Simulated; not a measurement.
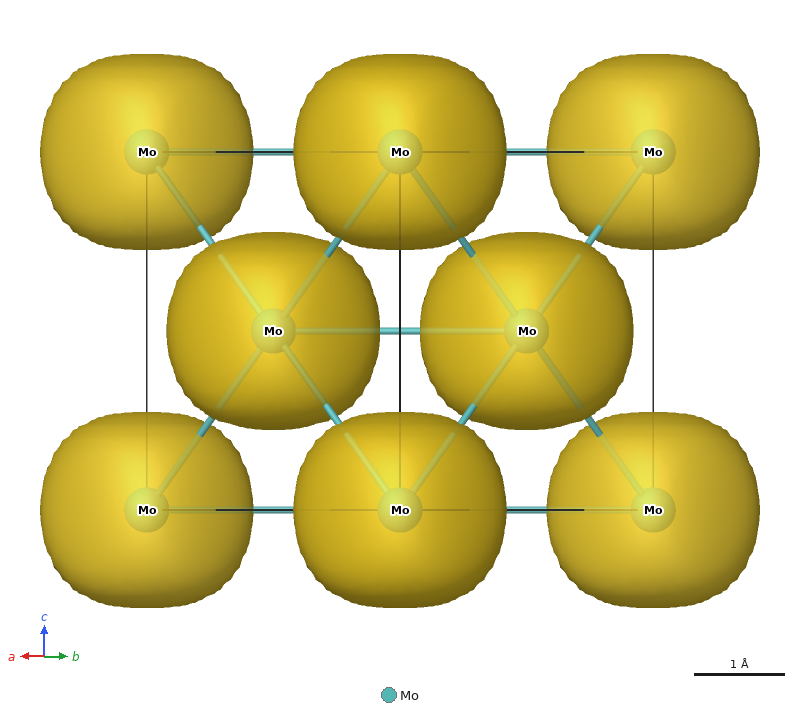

Mo. Isosurface of the valence electron density at 0.4 e/Å³ (yellow), seen along [110]. Sticks mark near contacts.

Space group Fm-3m; set up as Mo, fcc; a generated structure, not necessarily the stable one; computed without spin polarisation.

Computed with DFT, r2SCAN0, plane waves (500 eV) with PAW, scalar-relativistic.

In a PAW calculation such maps are meaningful between the atoms, not at the nuclei.

> How is the density connected at this value?

At this value the density breaks into separate islands; it holds about 80 % of the electrons treated as valence (semicore included). It bridges none of the near contacts. It is pinched off along the shortest Mo–Mo (2.82 Å) contacts. On the grid the lowest density along these lines, outside the cores, is 0.33 e/Å³ (Mo–Mo, 2.82 Å).

> Does the calculation give a band gap?

It has no gap at the Fermi level in this calculation.

Run time: the run behind this needed 12 s of wall time on 4 threads of AMD EPYC 7R43 (Zen 3), with a peak memory of 0.95 GiB. The host was shared with other jobs. The program was a development build.
